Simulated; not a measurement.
Single-point calculation, with input and output: Ga₃₂N₃₂ (part 2 of 2)

Ga₃₂N₃₂ (F-43m, 64 atoms in the cell); DFT, HSE06, PAW, plane waves; cutoff 420 eV, 1×1×1 k-mesh, Fermi–Dirac smearing of 0.01 eV. The structure was built on a prototype by a generator.

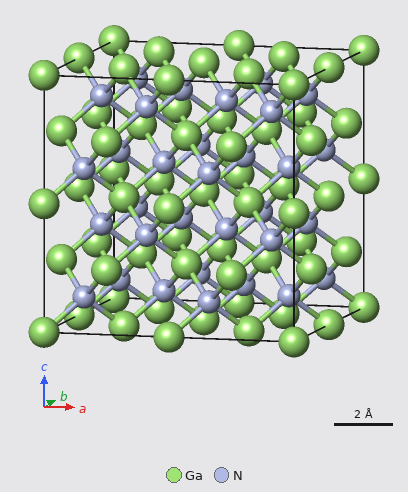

**Figure 1.** The structure (ball-and-stick view of the cell of the calculation, seen slightly off an axis).

```
hybrid outer 2: dexx = +1.822e-5 eV, tail = 3.76e-7 eV, Δε = 3.52e-3 eV (about 9.67e-5 eV left of the loop's levels), ΔF = 4.13e-3 eV/Å (tail 5.43e-4)
NSCF: frozen V_eff on 1 k-points
hybrid SCF converged: 2 outer / 13 inner (+3 warm-up), last move |dexx| = 1.82e-5 eV, tail = 3.76e-7 eV
Stability not checked: this state was not tested for a lower state beside it, because the functional holds exact exchange (a hybrid, or Hartree-Fock), whose exchange loop this test does not read (fock_operator; see scf.lower_state_search)
Free energy (F): -133388.584726 eV
Harris-Foulkes:  -133388.584726 eV  (|F-HF|=4.20e-8)
Internal energy: -133388.584726 eV  (E = F + TS)
E sigma→0 (E₀):  -133388.584726 eV
Fermi energy:    10.899447 eV
--- Per-component energies (eV) ---
  E_band       = -1450.219792
  E_kinetic    = 7898.292129
  E_local      = -62358.545071  (includes V_loc(G=0)·N_el)
  E_nonlocal   = 15192.470267
  E_hartree    = 28816.225654
  E_xc         = -3315.882157
  E_vxc        = -3430.903604  (∫ρ·V_xc dr)
  E_exx        = -1984.252552  (= α·E_x^exact, valence–valence)
  E_paw        = -66741.576094  (= ΣΔE_a)
  E_vpaw       = -12415.453170  (= ΣTr[D̂ρ^β])
  E_aug_tail   = 0.003979  (compensation charges beyond the density's cutoff)
  E_ewald      = -50898.204056
  E_core_change = 2.883181  (= ΣΔE_core)
  E_smearing   = -0.000000  (= −TS)
  E_closure    = -0.000006  (closes the sum)
  Σ components = -133388.584726   (vs F -133388.584726, Δ=0.00e0)
--- Forces (eV/Å), atoms counted from 1 ---
  atom   1  Ga     0.00270986     0.00271115     0.00271489
  atom   2  Ga     0.00272106     0.00272475     0.00271631
  atom   3  Ga     0.00271633     0.00271255     0.00270693
  atom   4  Ga     0.00271771     0.00271912     0.00272115
  atom   5  Ga     0.00271387     0.00271342     0.00271658
  atom   6  Ga     0.00271509     0.00271117     0.00271201
  atom   7  Ga     0.00271795     0.00272658     0.00271153
  atom   8  Ga     0.00270918     0.00271799     0.00272440
  atom   9  Ga     0.00269401     0.00269572     0.00271094
  atom  10  Ga     0.00268246     0.00269769     0.00271198
  atom  11  Ga     0.00268986     0.00273349     0.00271315
  atom  12  Ga     0.00270243     0.00273911     0.00271971
  atom  13  Ga     0.00274723     0.00269851     0.00271665
  atom  14  Ga     0.00274181     0.00269120     0.00271557
  atom  15  Ga     0.00273587     0.00273280     0.00271319
  atom  16  Ga     0.00273899     0.00273717     0.00272613
  atom  17  Ga     0.00269333     0.00271482     0.00270378
  atom  18  Ga     0.00269414     0.00272122     0.00273559
  atom  19  Ga     0.00269111     0.00271224     0.00269327
  atom  20  Ga     0.00268535     0.00272260     0.00273556
  atom  21  Ga     0.00273415     0.00271990     0.00269457
  atom  22  Ga     0.00273404     0.00270904     0.00273135
  atom  23  Ga     0.00274208     0.00271562     0.00269210
  atom  24  Ga     0.00274040     0.00271424     0.00273634
  atom  25  Ga     0.00271240     0.00269712     0.00269948
  atom  26  Ga     0.00272034     0.00270701     0.00273345
  atom  27  Ga     0.00272044     0.00273158     0.00269629
  atom  28  Ga     0.00270939     0.00273224     0.00273425
  atom  29  Ga     0.00270845     0.00268779     0.00269653
  atom  30  Ga     0.00271685     0.00269111     0.00273024
  atom  31  Ga     0.00271450     0.00274218     0.00269569
  atom  32  Ga     0.00270994     0.00273610     0.00273482
  atom  33  N     -0.00269170    -0.00269131    -0.00268920
  atom  34  N     -0.00269134    -0.00269361    -0.00272882
  atom  35  N     -0.00268791    -0.00272706    -0.00269477
  atom  36  N     -0.00268334    -0.00272605    -0.00272616
  atom  37  N     -0.00273136    -0.00269356    -0.00269660
  atom  38  N     -0.00273937    -0.00269736    -0.00273241
  atom  39  N     -0.00273955    -0.00272977    -0.00269688
  atom  40  N     -0.00273954    -0.00272793    -0.00272922
  atom  41  N     -0.00268877    -0.00270447    -0.00269404
  atom  42  N     -0.00269195    -0.00270683    -0.00273240
  atom  43  N     -0.00269732    -0.00273429    -0.00269573
  atom  44  N     -0.00269128    -0.00273026    -0.00273146
  atom  45  N     -0.00273717    -0.00270976    -0.00269810
  atom  46  N     -0.00273400    -0.00270566    -0.00272618
  atom  47  N     -0.00273927    -0.00273449    -0.00269213
  atom  48  N     -0.00274232    -0.00273468    -0.00272628
  atom  49  N     -0.00269682    -0.00270243    -0.00271239
  atom  50  N     -0.00269623    -0.00269194    -0.00272481
  atom  51  N     -0.00269453    -0.00272259    -0.00271078
  atom  52  N     -0.00269619    -0.00272732    -0.00272345
  atom  53  N     -0.00273750    -0.00269489    -0.00271203
  atom  54  N     -0.00273953    -0.00269194    -0.00272128
  atom  55  N     -0.00273878    -0.00272801    -0.00271047
  atom  56  N     -0.00273573    -0.00272386    -0.00272260
  atom  57  N     -0.00268470    -0.00270995    -0.00270926
  atom  58  N     -0.00268833    -0.00271104    -0.00272010
  atom  59  N     -0.00268329    -0.00272561    -0.00271306
  atom  60  N     -0.00269266    -0.00273363    -0.00272015
  atom  61  N     -0.00273985    -0.00270318    -0.00270935
  atom  62  N     -0.00273737    -0.00270214    -0.00272630
  atom  63  N     -0.00274395    -0.00273014    -0.00270522
  atom  64  N     -0.00273346    -0.00273118    -0.00272356
  max |Σ_I F_I| component: 4.03e-5 eV/Å
--- Band table (eV) ---
  k-point 0: bands = ["-8.4299", "-8.1691", "-8.1691", "-8.1691", "-8.0598", "-8.0598", "-8.0598", "-8.0330", "-7.9847", "-7.9847", ... 142 levels left out ..., "-6.4203", "-6.4202", "-6.4202", "-6.4138", "-6.4138", "-6.4138", "-6.4017", "-6.4017", "-6.4017", "-6.2754", "-6.2754", "-6.2754", "-5.7820", "-5.7820", "-5.7820", "-5.3533", "-5.3533", "-5.3533", "-5.3353", "-4.8895", "-4.8895", "-4.8895", "-4.8895", "-4.8895", "-4.8895", "-4.7000", "-4.7000", "-4.7000", "-4.3544",
      "-4.3544", "-4.3544", "-4.3101", "-4.3101", "-4.3101", "-4.1195", "-4.1195", "-4.1195", "-4.1195", "-4.1195", "-4.1195", "1.6954", "1.6954", "1.6954", "2.3224", "2.3224", "2.3224", "2.4119", "2.6288", "2.6288", "2.6288", "2.6546", "2.6546", "2.6546", "2.6546", "2.6546", "2.6546", "2.8322", "2.8322", "2.8322", "2.8322", "2.8322", "2.8322", "3.8314", "3.8314", "3.8314", "3.9557", "3.9557", "3.9557", "4.7417",
      "4.7417", "4.7417", "4.7417", "4.7417", "4.7417", "4.9689", "4.9689", "4.9689", "5.4601", "5.4601", "5.4601", "5.5268", "5.5268", "5.5268", "5.8605", "5.8605", "5.8605", "5.8605", "5.8605", "5.8605", "6.0826", "6.0826", "6.0826", "6.0826", "6.0826", "6.0826", "6.2112", "6.2112", "6.2112", "6.5557", "6.5557", "6.5557", "6.8651", "6.8651", "6.8651", "6.9927", "6.9927", "6.9927", "7.0433", "7.0433",
      "7.0433", "7.1930", "7.1930", "7.1930", "7.2773", "7.2773", "7.2773", "7.2773", "7.2773", "7.2773", "7.3566", "7.5325", "7.5325", "7.5325", "7.8915", "7.8915", "7.8915", "7.9815", "7.9815", "8.0310", "8.0310", "8.0310", "8.2865", "8.2865", "8.2866", "8.7178", "8.7178", "13.0742", "14.1436", "14.1436", "14.1436", "14.6178", "14.6178", "14.6178", "14.9596", "15.0675", "15.0675", "15.0675", "15.4539", "15.4539",
      "15.4539", "15.8815", "15.8815", "15.8815", "15.9391", "15.9391", "15.9391", "15.9391", "15.9391", "15.9391", "16.4640", "16.4640", "16.4640", "16.5426", "16.5426", "16.5426", "16.5426", "16.5426", "16.5426", "17.6725", "17.6725", "17.6725", "17.9321", "17.9321", "17.9321", "18.0150", "18.0150", "18.0150", "18.0150", "18.0150", "18.0150", "18.0845", "18.0845", "18.0845", "18.3105", "18.3105", "18.3105", "18.6707", "18.6707", "18.6707",
      "18.6707", "18.6707", "18.6707", "18.8941", "18.8941", "18.8941", "19.0021", "19.0021", "19.0021", "19.2629", "20.1560"]
--- Löwdin populations: 64 sites ---
  site symbol       q [e]
     0     Ga     12.1861
     1     Ga     12.1861
     2     Ga     12.1861
     3     Ga     12.1861
     4     Ga     12.1861
     5     Ga     12.1861
     6     Ga     12.1861
     7     Ga     12.1861
     8     Ga     12.1861
     9     Ga     12.1861
    10     Ga     12.1861
    11     Ga     12.1861
    12     Ga     12.1861
    13     Ga     12.1861
    14     Ga     12.1861
    15     Ga     12.1861
    16     Ga     12.1861
    17     Ga     12.1861
    18     Ga     12.1861
    19     Ga     12.1861
    20     Ga     12.1861
    21     Ga     12.1861
    22     Ga     12.1861
    23     Ga     12.1861
    24     Ga     12.1861
    25     Ga     12.1861
    26     Ga     12.1861
    27     Ga     12.1861
    28     Ga     12.1861
    29     Ga     12.1861
    30     Ga     12.1861
    31     Ga     12.1861
    32      N      5.7744
    33      N      5.7744
    34      N      5.7744
    35      N      5.7744
    36      N      5.7744
    37      N      5.7744
    38      N      5.7744
    39      N      5.7744
    40      N      5.7744
    41      N      5.7744
    42      N      5.7744
    43      N      5.7744
    44      N      5.7744
    45      N      5.7744
    46      N      5.7744
    47      N      5.7744
    48      N      5.7744
    49      N      5.7744
    50      N      5.7744
    51      N      5.7744
    52      N      5.7744
    53      N      5.7744
    54      N      5.7744
    55      N      5.7744
    56      N      5.7744
    57      N      5.7744
    58      N      5.7744
    59      N      5.7744
    60      N      5.7744
    61      N      5.7744
    62      N      5.7744
    63      N      5.7744
  spilling = 0.002191 (of n_electrons = 576.000000)
```

Results in brief:

- outcome: converged
- space group (tolerance 0.01 Å): F-43m (216)
- electrons treated: 576
- free energy: −133388.5847 eV
- Fermi energy: 10.899 eV
- largest force (length of the vector): 0.005 eV/Å
- wall time: 5.9 min (CPU time 39 min)
- peak memory: 4.9 GiB

Remarks:

The k-point mesh may be coarse for a cell of this size, so the results may not be converged.
